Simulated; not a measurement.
# Band-structure calculation of GaAs (part 2 of 2)

The same run, continued: GaAs (2 atoms in the cell); DFT, r2SCAN with spin-orbit coupling, plane waves, PAW; cutoff 500 eV, 8×8×8 k-mesh, Fermi–Dirac smearing of 0.02 eV. The structure was built on a prototype by a generator. The geometry comes from this level: r2SCAN (a point of a series of strains). It belongs to a series of runs on one base structure; here: epitaxial_111 strain -3.0%.

Geometry of the input (Å; fractional positions):
```
0.0825  2.8306  2.8306
2.8306  0.0825  2.8306
2.8306  2.8306  0.0825
Ga 0.0021  0.0021  0.0021
As 0.2479  0.2479  0.2479
```

File rho_z.tsv:
```
# z_ang	rho[e/angstrom^3]	m_x[e/angstrom^3]	m_y[e/angstrom^3]	m_z[e/angstrom^3]	m_norm[e/angstrom^3]
# format = dft-planar-average/11
# lattice	0.082509015	2.830601557	2.830601557
# lattice	2.830601557	0.082509015	2.830601557
# lattice	2.830601557	2.830601557	0.082509015
# sites	2
# site	31	0.011820699	0.011820699	0.011820699
# site	33	1.424107333	1.424107333	1.424107333
0.000000	1.442528e0	0.000000e0	0.000000e0	0.000000e0	0.000000e0
0.133464	1.380687e0	0.000000e0	0.000000e0	0.000000e0	0.000000e0
0.266928	1.168690e0	0.000000e0	0.000000e0	0.000000e0	0.000000e0
0.400393	9.927544e-1	0.000000e0	0.000000e0	0.000000e0	0.000000e0
0.533857	9.731853e-1	0.000000e0	0.000000e0	0.000000e0	0.000000e0
0.667321	1.101720e0	0.000000e0	0.000000e0	0.000000e0	0.000000e0
0.800785	1.280484e0	0.000000e0	0.000000e0	0.000000e0	0.000000e0
0.934249	1.388900e0	0.000000e0	0.000000e0	0.000000e0	0.000000e0
1.067713	1.347106e0	0.000000e0	0.000000e0	0.000000e0	0.000000e0
1.201178	1.155130e0	0.000000e0	0.000000e0	0.000000e0	0.000000e0
1.334642	8.827625e-1	0.000000e0	0.000000e0	0.000000e0	0.000000e0
1.468106	6.175450e-1	0.000000e0	0.000000e0	0.000000e0	0.000000e0
1.601570	4.149875e-1	0.000000e0	0.000000e0	0.000000e0	0.000000e0
1.735034	2.853779e-1	0.000000e0	0.000000e0	0.000000e0	0.000000e0
1.868498	2.110864e-1	0.000000e0	0.000000e0	0.000000e0	0.000000e0
2.001963	1.692461e-1	0.000000e0	0.000000e0	0.000000e0	0.000000e0
2.135427	1.437294e-1	0.000000e0	0.000000e0	0.000000e0	0.000000e0
2.268891	1.263769e-1	0.000000e0	0.000000e0	0.000000e0	0.000000e0
2.402355	1.144303e-1	0.000000e0	0.000000e0	0.000000e0	0.000000e0
2.535819	1.074388e-1	0.000000e0	0.000000e0	0.000000e0	0.000000e0
2.669284	1.054505e-1	0.000000e0	0.000000e0	0.000000e0	0.000000e0
2.802748	1.091185e-1	0.000000e0	0.000000e0	0.000000e0	0.000000e0
2.936212	1.199106e-1	0.000000e0	0.000000e0	0.000000e0	0.000000e0
3.069676	1.405709e-1	0.000000e0	0.000000e0	0.000000e0	0.000000e0
3.203140	1.771588e-1	0.000000e0	0.000000e0	0.000000e0	0.000000e0
3.336604	2.445137e-1	0.000000e0	0.000000e0	0.000000e0	0.000000e0
3.470069	3.730148e-1	0.000000e0	0.000000e0	0.000000e0	0.000000e0
3.603533	6.005097e-1	0.000000e0	0.000000e0	0.000000e0	0.000000e0
3.736997	9.281191e-1	0.000000e0	0.000000e0	0.000000e0	0.000000e0
3.870461	1.262754e0	0.000000e0	0.000000e0	0.000000e0	0.000000e0
```

File v_z.tsv:
```
# z_ang	v_es[eV]	v_tot[eV]	b_x[eV]	b_y[eV]	b_z[eV]
# format = dft-planar-average/11
# xc	r2scan
# density_cutoff_ev	2000
# datasets	Ga=:simpson_from_first_knot:soft:shift=0	As=:simpson_from_first_knot:soft:shift=0
# lattice	0.082509015	2.830601557	2.830601557
# lattice	2.830601557	0.082509015	2.830601557
# lattice	2.830601557	2.830601557	0.082509015
# sites	2
# site	31	0.011820699	0.011820699	0.011820699
# site	33	1.424107333	1.424107333	1.424107333
0.000000	2.647883e0	-9.117470e0	0.000000e0	0.000000e0	0.000000e0
0.133464	1.994525e0	-1.014279e1	0.000000e0	0.000000e0	0.000000e0
0.266928	1.720839e0	-1.066444e1	0.000000e0	0.000000e0	0.000000e0
0.400393	1.883151e0	-1.066001e1	0.000000e0	0.000000e0	0.000000e0
0.533857	2.426679e0	-1.015196e1	0.000000e0	0.000000e0	0.000000e0
0.667321	3.235151e0	-9.244683e0	0.000000e0	0.000000e0	0.000000e0
0.800785	4.175144e0	-8.145141e0	0.000000e0	0.000000e0	0.000000e0
0.934249	5.108907e0	-6.961040e0	0.000000e0	0.000000e0	0.000000e0
1.067713	5.892725e0	-5.803481e0	0.000000e0	0.000000e0	0.000000e0
1.201178	6.411211e0	-4.871866e0	0.000000e0	0.000000e0	0.000000e0
1.334642	6.664147e0	-4.189759e0	0.000000e0	0.000000e0	0.000000e0
1.468106	6.807295e0	-3.565115e0	0.000000e0	0.000000e0	0.000000e0
1.601570	7.029230e0	-2.801569e0	0.000000e0	0.000000e0	0.000000e0
1.735034	7.459910e0	-1.799465e0	0.000000e0	0.000000e0	0.000000e0
1.868498	8.148756e0	-5.756229e-1	0.000000e0	0.000000e0	0.000000e0
2.001963	9.019214e0	7.619163e-1	0.000000e0	0.000000e0	0.000000e0
2.135427	9.877639e0	1.997803e0	0.000000e0	0.000000e0	0.000000e0
2.268891	1.050990e1	2.907185e0	0.000000e0	0.000000e0	0.000000e0
2.402355	1.082153e1	3.428074e0	0.000000e0	0.000000e0	0.000000e0
2.535819	1.086062e1	3.575264e0	0.000000e0	0.000000e0	0.000000e0
2.669284	1.067988e1	3.407805e0	0.000000e0	0.000000e0	0.000000e0
2.802748	1.025357e1	2.983632e0	0.000000e0	0.000000e0	0.000000e0
2.936212	9.554673e0	2.184896e0	0.000000e0	0.000000e0	0.000000e0
3.069676	8.658730e0	9.658131e-1	0.000000e0	0.000000e0	0.000000e0
3.203140	7.703041e0	-4.908857e-1	0.000000e0	0.000000e0	0.000000e0
3.336604	6.789558e0	-2.034229e0	0.000000e0	0.000000e0	0.000000e0
3.470069	5.952780e0	-3.562964e0	0.000000e0	0.000000e0	0.000000e0
3.603533	5.177599e0	-4.987454e0	0.000000e0	0.000000e0	0.000000e0
3.736997	4.383614e0	-6.367099e0	0.000000e0	0.000000e0	0.000000e0
3.870461	3.510207e0	-7.777974e0	0.000000e0	0.000000e0	0.000000e0
```

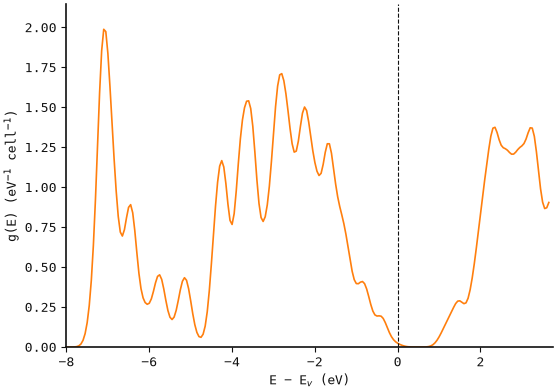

*Density of states (the curve is built from the levels of the k mesh with Gaussians 0.3 eV wide, which also blur the band edges), with energies from the valence-band top.*

There is a gap of 1.00 eV on the k-point mesh. Small ripples come from the finite k-point mesh.

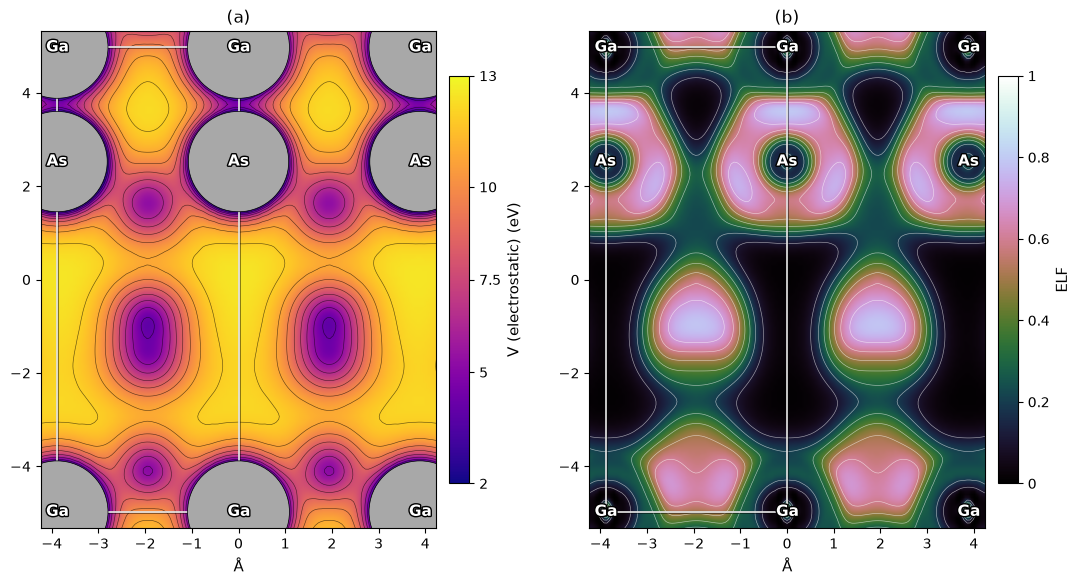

*(a) electrostatic potential (local pseudopotential plus Hartree) felt by an electron; (b) ELF on the (010) plane of the conventional cell. Grey discs, where drawn, cover atomic cores.*

The strong features right at Ga lie inside the PAW spheres (semicore, d or f shells) and say nothing about bonding. Outside the cores the potential energy rises away from the atoms and is highest about 2.4 Å from the nearest atoms; outside the discs it spans about 10 eV, and its zero is arbitrary. In a PAW calculation such maps are meaningful between the atoms, not at the nuclei.

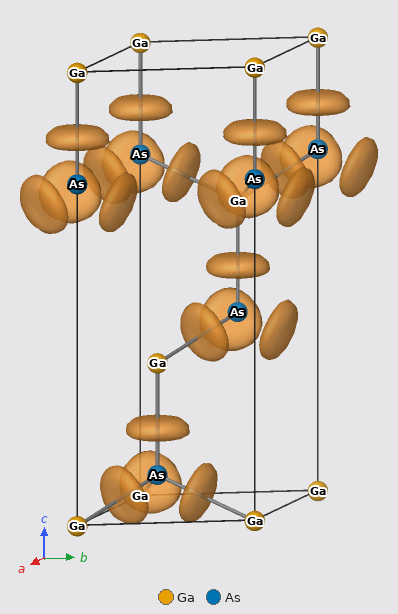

*Isosurface of the ELF at 0.7 (orange), seen slightly off an axis. Core shells and regions of very low density are left out. Sticks mark near contacts. The outline is the cell set on symmetry axes.*

Profiles from the grid: Ga–As (2.41 Å): the ELF peaks at about 0.80 between the atoms (a shared electron pair).

Run time: the run behind this (2 atoms in its input) took 24 s (wall time) on one NVIDIA H100 GPU, with 2 threads of AMD EPYC 7R13 (Zen 3). The host was shared, and the program was a development build.
